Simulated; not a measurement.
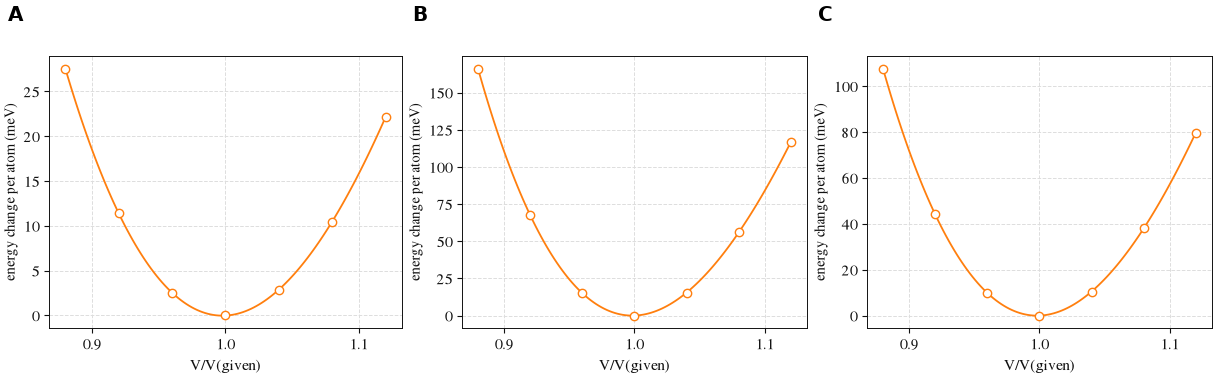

Each panel shows the energy change per atom against V/V(given) for one of these solids: Ba, Im-3m (No. 229), 53.9 Å³/atom; Cr, Fm-3m (No. 225), 11.1 Å³/atom; Ti, P6_3/mmc (No. 194), 16.1 Å³/atom.

Calculation: plane-wave DFT, scalar-relativistic PAW made under PBE with cores redone for the functional, no dispersion; the given relaxed cell is scaled uniformly, energy at zero smearing counts from the unscaled cell, pressure at the given Fermi-Dirac smearing is positive in compression. Level: LDA, no spin polarisation.

Q: Match the panels to the solids.

A: A is Ba (energy change per atom from 0.00 meV to 27.56 meV, V0 53.73 Å³/atom, B0 10.2 GPa); B is Cr (energy change per atom from 0 meV to 166 meV, V0 11.12 Å³/atom, B0 275 GPa); C is Ti (energy change per atom from 0 meV to 108 meV, V0 16.09 Å³/atom, B0 127 GPa).

For Cr, limits of the calculation: held non-magnetic: a magnetic state may lie lower.

Run times: 21 timed runs behind this needed 1.3 to 5.8 s of wall time each (median 2.2 s), on 2 to 4 threads (processor not recorded). The program was a development build.
